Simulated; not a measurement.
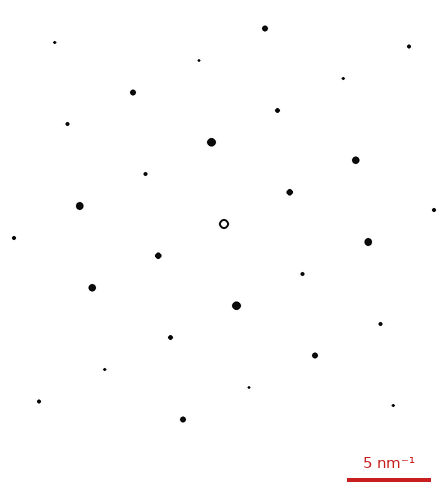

The pattern is a kinematic simulation for 120 kV electrons (no multiple scattering; isotropic B = 1 Å²).

Phase: Cu, space group R-3c (No. 167), a = 7.85 Å, c = 4.20 Å (hexagonal axes). Structure: the end point of a relaxation with DFT PBE, scalar-relativistic, plane waves, PAW; the starting structure was generated, so it need not be a known form of this composition.

Which low-index zone axis gives this pattern?

Answer. The spots form an oblique net whose two shortest vectors correspond to d = 2.27 Å and 2.01 Å, 72.9° apart. They index as 0 3 0 and 0 1 2, so the zone axis is [100] (or an equivalent direction of <100>).

Which reflections of this zone are missing, and why?

Answer. The lattice centring (R) removes all reflections that break −h + k + l = 3n; a glide plane extinguishes reflections such as 0 1 -1, 0 2 1, 0 4 -1.

Cost: the PBE cell relaxation behind this (6 atoms in its input) took 3.4 min (wall time) on one thread (processor not recorded). The program was a development build.
